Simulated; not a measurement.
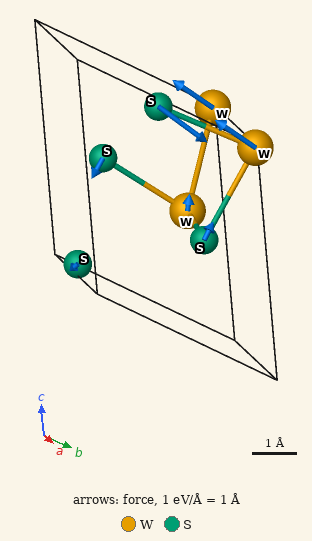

Starting geometry of solid WS2 (built on the anatase type) with the computed forces as blue arrows. Style: ball-and-stick. Shown: the cell of the calculation, reduced to other axes, slightly off an axis. Lengths and directions refer to the drawn axes.

Case: shaken.

Level of theory: DFT, PBEsol, plane waves, PAW.

Input file:
```yaml
crystal:
  lattice:
    - [-2.4162477554, 2.2877278276, 4.4693455743]
    - [2.3710296337, -2.4015211644, 4.5054345065]
    - [2.3995303673, 2.3848037763, -4.5292313511]
  atoms:
    - { symbol: W, position: [0.7391467671, 0.2422090833, 0.4770201484] }
    - { symbol: W, position: [0.0077775086, 0.0037321523, -0.0019246616] }
    - { symbol: S, position: [0.4722664788, -0.0404930052, 0.4820037031] }
    - { symbol: S, position: [0.7131963072, 0.7135796366, -0.0201123331] }
    - { symbol: S, position: [0.2710012031, 0.2682862266, -0.017869359] }
    - { symbol: S, position: [1.0103917752, 0.4924809292, 0.4638151675] }
kpoints:
  mp_grid: { grid: [6, 6, 6] }
hamiltonian:
  xc: pbesol
scf:
  occupations: { method: fermi_dirac, width: 0.05 }
relax:
  f_tol: 0.01
  cell: {}
  max_steps: 120
```

Command:
```bash
dft run input.yaml --threads 2 --pin off --max-ram 2211MiB --backend cpu --events-out ev --progress --plain --runs-dir out
```

Q: Is this structure relaxed? If not, where do the atoms go?

A: It isn't relaxed: the largest force vector, on S6, is 1.43 eV/Å. The final displacements have little in common with the starting forces (cosine between the two patterns 0.27). The largest moves relative to the cell, 0.52 Å, are those of S4 and S5. S5 goes roughly along [1 1 3]. By element the largest moves are S 0.52 Å, W 0.40 Å. The drawn cell changes as follows: a 4.673 → 4.834 Å (+3.5 %), b 4.771 → 4.835 Å (+1.3 %), c 5.519 → 6.050 Å (+9.6 %), α 114.9° → 117.9°, β 113.6° → 110.3°, γ 90.4° → 88.9°; the volume changes by +15.5 %. Near-neighbour distances that change, for instance: S3–S5 2.932 → 4.036 Å, S4–S6 3.644 → 2.822 Å, S3–S5 (another image) 3.530 → 2.822 Å, S4–S6 (another image) 2.927 → 3.541 Å. Bond angles that change, for instance: W1–S4–W2 84.0° → 110.3°, W1–S6–W2 84.8° → 110.3°, W1–S3–W2 85.6° → 110.3°. The space group (tolerance 0.01 Å) goes from P1 (No. 1) to C2/c (No. 15). Over 18 accepted moves (22 points after the start) the energy falls by 112 meV per atom. Largest force component: 1.4 eV/Å at the start, 0.0022 eV/Å at the end. The pressure goes from −1.10 to 0.01 GPa. The line search rejected the trial steps at points 3, 7 of the run, counted from 0. At 2 points the geometry stayed and the basis and grid were re-selected for the new cell (energy shift of 1.1 meV per atom at most each time). The run took 10 min on 2 threads of Intel(R) Xeon(R) Processor @ 2.50GHz (Skylake/Cascade Lake), with other jobs on the host, peak memory 0.66 GiB.
